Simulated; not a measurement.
**Wannier-function calculation of HfS$_{2}$**

- system: HfS$_{2}$ (3 atoms in the cell)
- method: maximally localised Wannier functions of PBE bands, plane waves, PAW, no spin polarisation

The structure was built on a prototype by a generator. The geometry comes from this level: r2scan-rvv10. It belongs to a series of runs on one base structure; here: anion p. Figures and captions count atoms from 1; the log counts them from 0 in places.

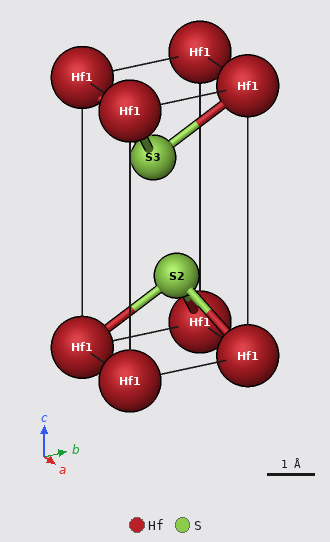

Figure 1. The input geometry (ball-and-stick view of the cell of the calculation, seen slightly off an axis; atoms are numbered from 1 in the order of the input). An atom can appear more than once, as a periodic image.

Summary:

| quantity | value |
| --- | --- |
| outcome | converged |
| space group (tolerance 0.01 Å) | P-3m1 (164) |
| electrons treated | 38 |
| free energy | −17530.1597 eV |
| total spread of the Wannier functions | 13.913 Å² |
| Fermi energy | 9.053 eV |
| gap on the k-point mesh | 1.04 eV |
| hardware | 4 threads of Intel Xeon (Sapphire Rapids), 16 GiB of memory available, shared host |
| wall time | 1.6 s (CPU time 5.3 s) |
| peak memory | 0.42 GiB |

Spin–orbit coupling is left out, which matters for Hf.

The input:
```yaml
crystal:
  lattice:
    - [3.6302959557, 0.0, 0.0]
    - [-1.8151479779, 3.1439285209, 0.0]
    - [0.0, 0.0, 5.8783581771]
  atoms:
    - { symbol: Hf, position: [0.0, 0.0, 0.0] }
    - { symbol: S, position: [0.3333333333, 0.6666666667, 0.2446279701] }
    - { symbol: S, position: [0.6666666667, 0.3333333333, 0.7553720299] }
kpoints:
  mp_grid: { grid: [6, 6, 4] }
  band_path:
    path:
      - [[0.0, 0.0, 0.0], [0.5, -1.620956220467e-18, -1.01012625835e-33], [0.3333333333333, 0.3333333333333, 1.212883288566e-33], [0.0, 0.0, 0.0], [1.669981055873e-50, 9.452354627684e-51, 0.5], [0.5, -1.620956220467e-18, 0.5], [0.3333333333333, 0.3333333333333, 0.5], [1.669981055873e-50, 9.452354627684e-51, 0.5]]
      - [[0.5, -1.620956220467e-18, 0.5], [0.5, -1.620956220467e-18, -1.01012625835e-33]]
      - [[0.3333333333333, 0.3333333333333, 0.5], [0.3333333333333, 0.3333333333333, 1.212883288566e-33]]
    npoints: 10
hamiltonian:
  xc: pbe
scf:
  occupations: { method: fixed }
  n_extra_bands: 6
output:
  forces: false
  stress: false
  eigenvalues: true
  wannier:
    kmesh: [6, 6, 4]
    projections: [{ species: S, l: p, shell: 3 }]
    minimise: true
    write_hr: true
    conv_tol: 1.0e-08
    max_iter: 3000
  write_density: true
  write_potential: true
  elf: true
  volumetric_format: npy
```

File wannier.win:
```
! dft wannier90 interface
! projections by site (counted from 0) and shell: 1 3P, 2 3P
! states of the run's bands (counted from 1): 14-19
! their least projectability: 0.6987
num_bands = 6
num_wann  = 6
num_iter  = 2000
conv_tol = 1e-8
conv_window = 5
guiding_centres = true
write_hr = true

begin unit_cell_cart
Ang
       3.6302959557045567   2.8867584945246984e-11                      0.0
      -1.8151479778772783       3.1439285208816194                      0.0
                      0.0                      0.0             5.8783581771
end unit_cell_cart

begin atoms_frac
Hf                       0.0                      0.0                      0.0
S         0.3333333333333333       0.6666666666666666             0.2446279701
S         0.6666666666666666       0.3333333333333333             0.7553720299
end atoms_frac

mp_grid = 6 6 4
```

Launch command:
```bash
dft run input.yaml --threads 4 --pin off --max-ram 3686MiB --backend cpu --events-out ev --progress --plain --runs-dir out
```

The program's output:
```
scf.n_extra_bands = 6 over 19 filled bands (N_el = 38.0): the run solves 25 bands
Engine: dft, x86_64-unknown-linux-gnu
Pseudopotentials: kind: paw
Pseudopotential: Hf, paw, valence charge 26, recommended cutoff 420 eV (normal), Hf.paw
Pseudopotential: S, paw, valence charge 6, recommended cutoff 420 eV (normal), S.paw
Functional definition: PBE
  parameter kappa = 0.804
  parameter beta = 0.06672455060314922
  exchange = pbe_x(kappa = kappa, mu = beta*pi^2/3)
  correlation = pbe_c(beta = beta)
Crystal: 3 atoms, lattice volume = 67.092 Å³
Basis set: ecut = 420 eV, 1315 PW (Γ)
Bands: 25, of which v1, the nominal top of the filled ones, is band 19 counted from 1 (18 counted from 0)
Symmetry: 12 space group operations
Space group: P-3m1 (ITA 164), of the structure as read, at distance tolerance 4.1e-5 Å
k-points: 24 of 144
Non-local potential: Hf, projectors of the file, l = 0: 3, l = 1: 2, l = 2: 2, l = 3: 3
Non-local potential: S, projectors of the file, l = 0: 2, l = 1: 2, l = 2: 2
PAW form: soft (Blöchl's): semilocal exchange-correlation on the pseudo side does not see the compensation charge
PAW one-centre angular grid: Hf, 590 points (default); XC on 64 Gauss nodes
PAW one-centre angular grid: S, 110 points (default); XC on 64 Gauss nodes
Initial density: superposition of atomic densities (neutral atoms: chi_scale 0, normalization atom), corrected by the library's trained network
Initial wavefunctions: pseudopotential atomic-orbital guess
Functional: x = pbe(κ = 0.804, μ = 0.2195149727645171), c = pbe(β = 0.06672455060314922)
SCF iter   1: F=—  HF=-17530.159811 eV  |F-HF|=—  |Δ(HF+E_count)|=         —  Δρ=1.38e-3  dr2=6.19e-4  ethr=1.77e-3  ⟨swp⟩=5.0  Hψ=2236  notcnv=0  defer=92
preconditioner: auto → Resta (q_TF=auto, 2.482 Å⁻¹)  ε∞=4.8  [insulator: Δε(μ)=1.040 eV  Ē_g=12.771 eV  n_scr=22 (ndim 8)  ℏωp=24.8 eV  f_vac=0.071  ε∞_Penn≈4.8]
SCF iter   2: F=—  HF=-17530.159334 eV  |F-HF|=—  |Δ(HF+E_count)|=   4.77e-4  Δρ=8.37e-4  dr2=2.54e-4  ethr=1.63e-6  ⟨swp⟩=2.7  Hψ=1331  notcnv=0  defer=93
SCF iter   3: F=—  HF=-17530.159673 eV  |F-HF|=—  |Δ(HF+E_count)|=   3.39e-4  Δρ=2.16e-4  dr2=9.99e-5  ethr=6.70e-7  ⟨swp⟩=2.0  Hψ=866  notcnv=0  defer=92
SCF iter   4: F=—  HF=-17530.159657 eV  |F-HF|=—  |Δ(HF+E_count)|=   1.60e-5  Δρ=9.22e-5  dr2=1.58e-5  ethr=2.63e-7  ⟨swp⟩=2.0  Hψ=661  notcnv=0  defer=27
SCF iter   5: F=—  HF=-17530.159661 eV  |F-HF|=—  |Δ(HF+E_count)|=   4.18e-6  Δρ=4.27e-5  dr2=2.22e-6  ethr=4.16e-8  ⟨swp⟩=2.0  Hψ=726  notcnv=0  defer=27
SCF iter   6: F=—  HF=-17530.159661 eV  |F-HF|=—  |Δ(HF+E_count)|=   1.48e-7  Δρ=1.65e-5  dr2=1.76e-7  ethr=5.86e-9  ⟨swp⟩=2.0  Hψ=1001  notcnv=0  defer=27
SCF iter   7: F=-17530.159661 eV  HF=-17530.159661 eV  |F-HF|=5.11e-8  |Δ(HF+E_count)|=   7.28e-8  Δρ=7.55e-6  dr2=5.08e-8  ethr=2.63e-10  ⟨swp⟩=7.9  Hψ=2247  notcnv=0
SCF 1 converged in 7 iterations: F = -17530.159661 eV  dr2 = 5.08e-8
  greatest PAW one-centre occupation: 0.999 electrons in one spin orbital (limit 2), on the Hf atom at site 0 (counted from 0), in its partial waves of l = 0
```

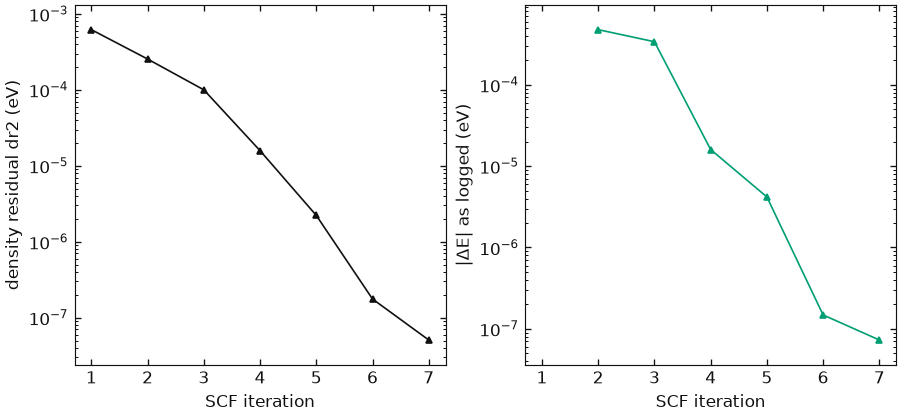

Figure 2. Convergence of the self-consistent field: density residual dr2 and size of the energy change against the SCF iteration. The residual falls at every step.

```
NSCF: frozen V_eff on 93 k-points
NSCF: frozen V_eff on 27 k-points
the Wannier pass solved 27 of the 144 points of its mesh, and has the states at the others by symmetry: states obtained by the crystal's operations at points that were solved too leave a residual of 3.64e-13 eV (read by the count's bands and the next), within 1.11e-5 eV
SCF converged after 7 iterations
Free energy (F): -17530.159661 eV
Harris-Foulkes:  -17530.159661 eV  (|F-HF|=5.11e-8)
Internal energy: -17530.159661 eV  (E = F + TS)
E sigma→0 (E₀):  -17530.159661 eV
Fermi energy:    9.052849 eV
--- Per-component energies (eV) ---
  E_band       = -209.960829
  E_kinetic    = 634.750230
  E_local      = -8203.420305  (includes V_loc(G=0)·N_el)
  E_nonlocal   = -1186.832853
  E_hartree    = 3785.712403
  E_xc         = -494.253835
  E_vxc        = -440.998281  (∫ρ·V_xc dr)
  E_paw        = -8127.444232  (= ΣΔE_a)
  E_vpaw       = 1415.122967  (= ΣTr[D̂ρ^β])
  E_aug_tail   = 0.000002  (compensation charges beyond the density's cutoff)
  E_ewald      = -3938.671071
  E_smearing   = -0.000000  (= −TS)
  E_closure    = 0.000000  (closes the sum)
  Σ components = -17530.159661   (vs F -17530.159661, Δ=0.00e0)
--- Band table (eV; the first three rows and the last of 24) ---
  k-point 0: bands = ["-52.9921", "-21.6826", "-21.5663", "-21.5663", "-4.1087", "-3.1143", "-2.9499", "-2.9307", "-2.9307", "-2.9228", "-2.9228", "-2.9083", "-2.1870", "4.2559", "6.2031", "6.2031", "8.9411", "8.9411", "9.0528", "10.9800", "10.9800", "11.6251", "14.4279", "14.4279", "14.5482"]
  k-point 1: bands = ["-52.9921", "-21.6827", "-21.5663", "-21.5663", "-4.0071", "-3.1447", "-2.9499", "-2.9307", "-2.9307", "-2.9228", "-2.9228", "-2.9083", "-2.3420", "4.7093", "6.2228", "6.2228", "8.1837", "8.8739", "8.8739", "10.9584", "10.9584", "11.8102", "14.6343", "14.6343", "14.9452"]
  k-point 2: bands = ["-52.9921", "-21.6828", "-21.5663", "-21.5663", "-3.8761", "-3.2014", "-2.9499", "-2.9307", "-2.9307", "-2.9227", "-2.9227", "-2.9083", "-2.4954", "5.3853", "6.2431", "6.2431", "7.2184", "8.8080", "8.8080", "10.9364", "10.9364", "11.8891", "14.8622", "14.8622", "15.2103"]
  k-point 23: bands = ["-52.9848", "-21.7012", "-21.7012", "-21.6394", "-3.0298", "-3.0298", "-2.9384", "-2.9345", "-2.9307", "-2.9307", "-2.9136", "-2.4101", "-2.4101", "5.2825", "5.2913", "5.2913", "6.8186", "7.2099", "7.2099", "11.7756", "12.3606", "12.3606", "15.2649", "15.2649", "17.3048"]
Wannier search: line search 1 of at most 3000: gauge-dependent spread (as the search counts it) 0.4418621 Å², largest recent change 3.3e-2 Å² and fall left 1.6e-5 Å² against conv_tol 1.0e-8 Å², 0 stops escaped
WARN: [file] 32 periodic images of 32 elements of H(R) lie 4.88e-4 to 1.95e-3 Å beyond their element's nearest image, near the 9.77e-4 Å window within which an element is shared among its images; whether they share it moves the interpolated H(k) by 2.2e-2 eV (Frobenius norm, root mean square over the Brillouin zone); at the model's own mesh points H(k) does not change
```

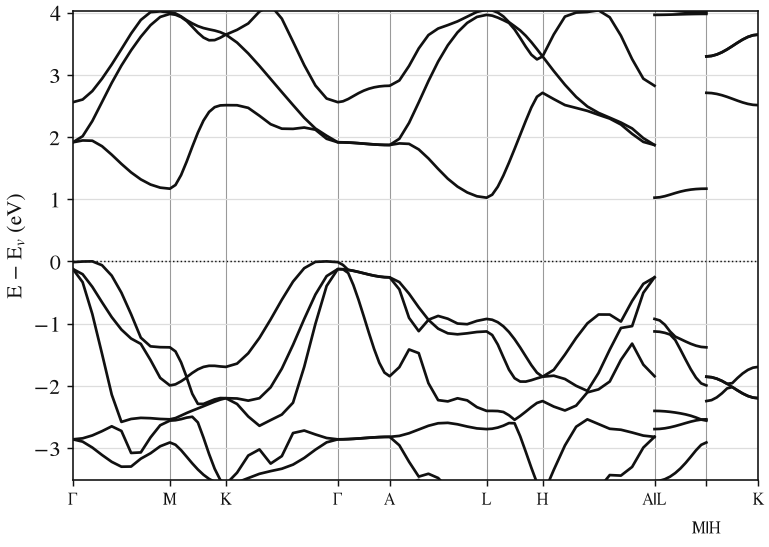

Figure 3. Band structure along Γ–M–K–Γ–A–L–H–A|L–M|H–K, with energies from the valence-band top. There is a gap of 1.02 eV on this path, indirect, from between Γ and M to L.

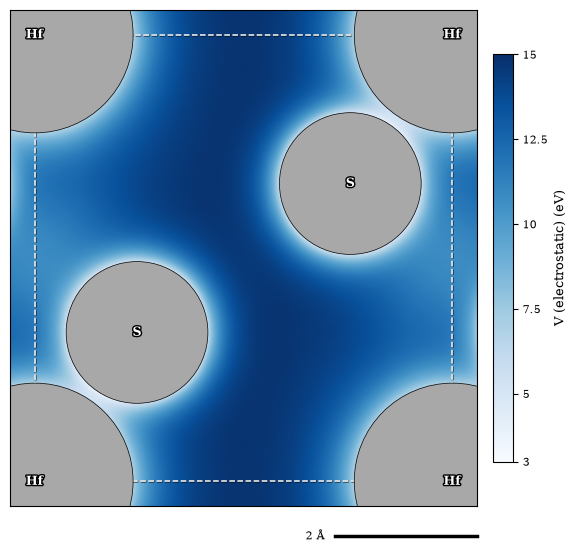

Figure 4. Electrostatic potential (local pseudopotential plus Hartree) felt by an electron on the (110) plane of the conventional cell. Grey discs, where drawn, cover atomic cores. The section cuts through Hf and S sites. Outside the cores the potential energy rises away from the atoms and is highest about 2.2 Å from the nearest atoms; outside the discs it spans about 11 eV, and its zero is arbitrary. The plotted fields are those of the smooth pseudo-waves, so they aren't physical inside the PAW spheres.

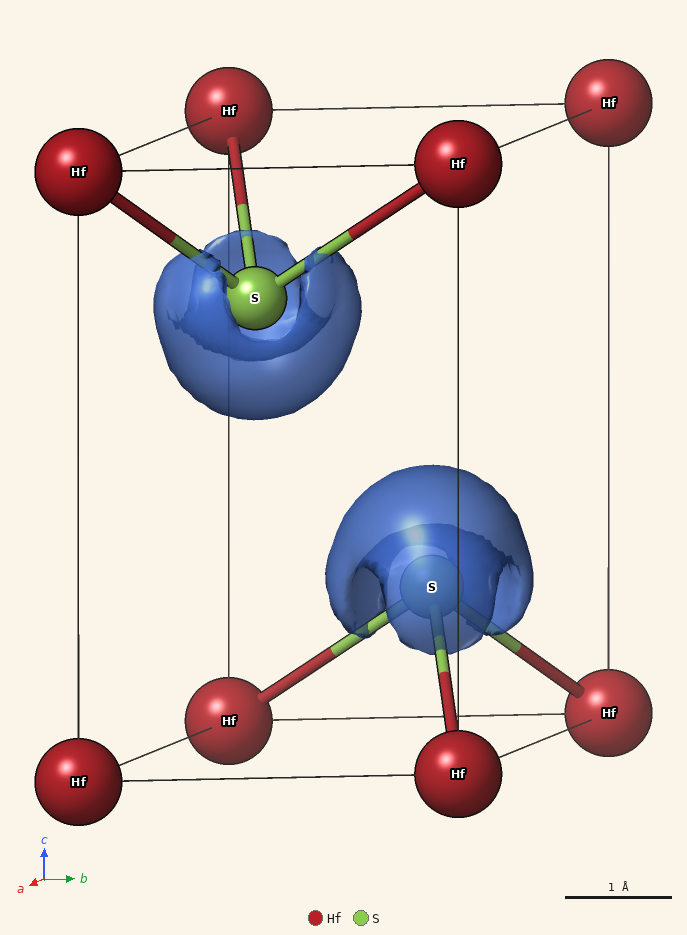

Figure 5. Isosurface of the ELF at 0.85 (blue), seen slightly off an axis. Core shells and regions of very low density are left out. Sticks mark near contacts. The outline is the cell set on symmetry axes. Values along some short contacts: Hf–S (2.54 Å): the ELF is about 0.40 at the midpoint.
